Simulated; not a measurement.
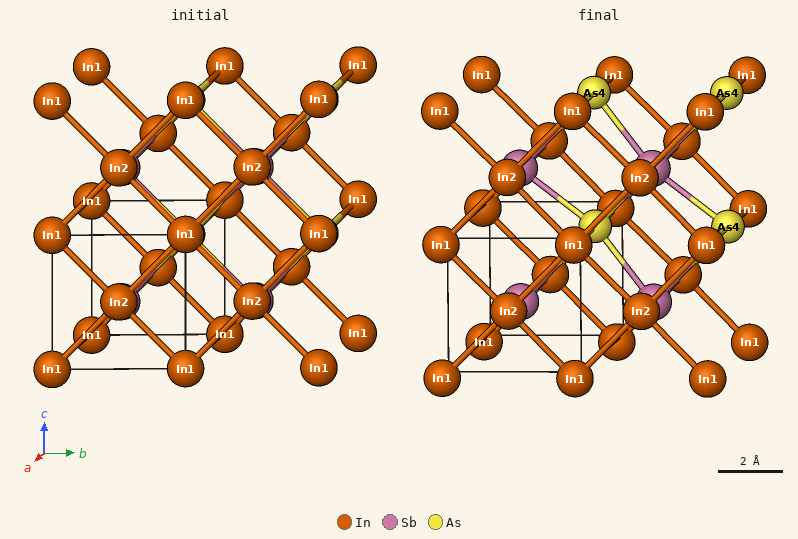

The structure of a crystal of In₂SbAs (a generated structure, set up in Amm2) before (left) and after (right) a relaxation, at one scale.

Style: ball-and-stick. Shown: the cell of the calculation, repeated 1 × 2 × 2 with one cell outlined, slightly off an axis.

These are results of DFT PBE, scalar-relativistic, plane waves, PAW, not measurements.

Input file:
```yaml
crystal:
  lattice:
    - [5.69918596, 0.0, 0.0]
    - [0.0, 2.96118249, 3.11030686]
    - [0.0, -2.96118249, 3.11030686]
  atoms:
    - { symbol: In, position: [0.0, 0.0, 0.0] }
    - { symbol: In, position: [0.0, 0.5, 0.5] }
    - { symbol: Sb, position: [0.5, 0.375, 0.375] }
    - { symbol: As, position: [0.5, 0.875, 0.875] }
basis:
  ecutwfc: 420
kpoints:
  mp_grid: { grid: [8, 12, 12] }
hamiltonian:
  xc: pbe
scf:
  occupations: { method: gaussian, width: 0.1 }
output:
  forces: true
  stress: true
  eigenvalues: true
relax:
  adjacent_minimum: "off"
  f_tol: 0.01
  max_steps: 80
  cell: { stress_tol: 0.05 }
```

Launched with:
```bash
dft run input.yaml --threads 1 --pin off --max-ram 2560MiB --backend cpu --events-out ev --progress --plain --runs-dir out
```

Summarise the run.

Answer. The atom that moves furthest relative to the cell is As4 (0.49 Å along [0 1 1]). By element the largest moves are As 0.49 Å, In 0.30 Å, Sb 0.08 Å. The drawn cell changes as follows: a 5.699 → 6.067 Å (+6.5 %), b = c 4.294 → 4.274 Å (−0.5 %), α 87.2° → 88.2°; the volume changes by +5.5 %. Near-neighbour distances that change, for instance: Sb3–As4 3.110 → 2.659 Å, Sb3–As4 (another image) 3.110 → 3.477 Å, In2–Sb3 2.954 → 3.061 Å, In1–As4 2.954 → 3.034 Å. Bond angles that change, for instance: In1–As4–In1 149.5° → 179.0°, As4–In1–As4 149.5° → 179.0°, In1–As4–Sb3 74.7° → 90.5°. The space group stays Amm2 (No. 38). The energy falls by 54.3 meV per atom in 8 accepted moves (10 points after the start). The largest force component goes from 0.26 to 0.00094 eV/Å. Pressure: 0.70 GPa at the start and 0.00 GPa at the end. The line search rejected the trial step at point 3 of the run, counted from 0. The SCF was repeated once at an unchanged geometry on a basis and grid sized afresh for the cell, which shifted the energy by 0.3 meV per atom at most.

The PBE cell relaxation behind this (4 atoms in its input) took 8.8 min (wall time) on one thread of Intel Xeon 6975P-C (Granite Rapids), with a peak memory of 0.9 GiB. The host was shared, and the program was a development build.
